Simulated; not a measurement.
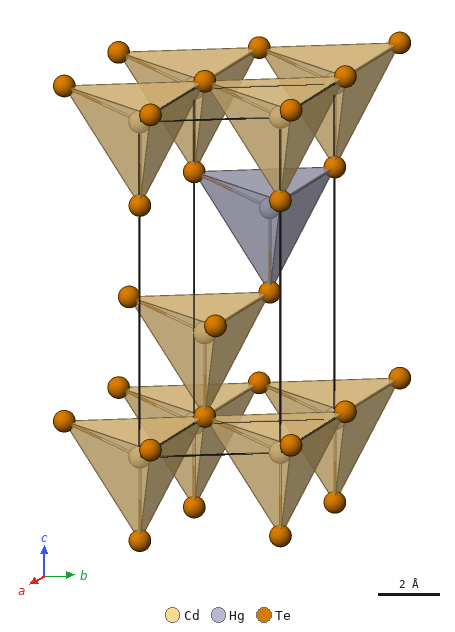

Polyhedral model, viewed slightly off an axis. The lines enclose the conventional unit cell; boundary atoms appear with their images. Some atoms of the next cells are drawn as well. Cell: a = 4.69 Å, b = 4.69 Å, c = 11.47 Å, α = 90.00°, β = 90.00°, γ = 120.00°.

Starting structure: a structure type filled with these elements by a generator (whether the compound takes this form wasn't checked). Earlier steps of the study, as a rule a relaxation of our own, may have changed the cell and positions, so they can lie some per cent off the listed ones. The program was used for an electronic-structure calculation on it.

In words:

Answer. The structure is one of Cd₂HgTe₃. Space group P3m1 (No. 156), lattice primitive hexagonal. Counting shared atoms by their share gives 2 Cd, 1 Hg, 3 Te, or 6 atoms. The polyhedra are CdTe4 tetrahedra and HgTe4 tetrahedra; they share corners. Each Cd atom is coordinated by four Te in a tetrahedral arrangement at about 2.9 Å. The Hg atoms are each bonded to four Te in a tetrahedral arrangement at about 2.9 Å. Te takes three kinds of site: 1a with three Hg and one Cd in a tetrahedral arrangement (about 2.9 Å to Hg, 2.9 Å to Cd); 1b with three Cd and one Hg in a tetrahedral arrangement (about 2.9 Å to Cd, 2.9 Å to Hg); 1c with four Cd in a tetrahedral arrangement at about 2.9 Å. The bonds build a three-dimensional framework.

Setup: DFT r2SCAN, scalar-relativistic, plane waves, PAW; plane-wave cutoff 500 eV, 12×12×4 k-mesh, Gaussian smearing of 0.1 eV, no spin polarisation.

Metal or not?

Answer. A semiconductor at this level, with a gap of 0.33 eV, direct.

State the Bader charges by element.

Answer. Cd +0.62 e; Hg +0.21 e; Te -0.62 to -0.31 e.

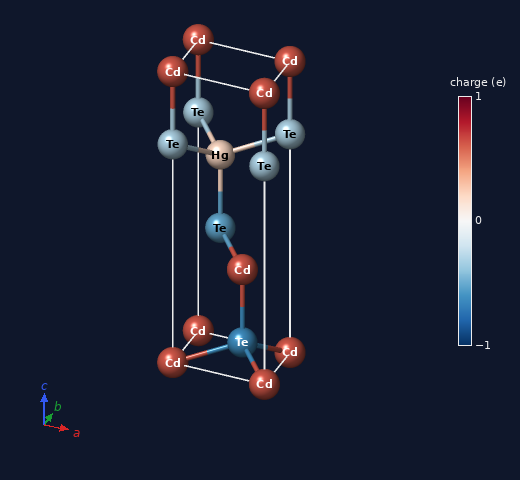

The atoms coloured by those charges. The run's cell of 6 atoms is drawn.

Is the structure relaxed at this level of theory?

Answer. No. The largest force is 0.02 eV/Å. The pressure is -1.1 GPa, so the cell would contract.

The r2SCAN single point behind this (6 atoms in its input) took 1.8 min (wall time) on 4 threads of Intel Xeon 6975P-C (Granite Rapids), with a peak memory of 2.3 GiB. Launch command: `dft run input.yaml --threads 4 --pin off --max-ram 8192MiB --backend cpu --events-out ev --progress --plain --runs-dir out`. The host was shared, so the time is rough. The program was a development build.
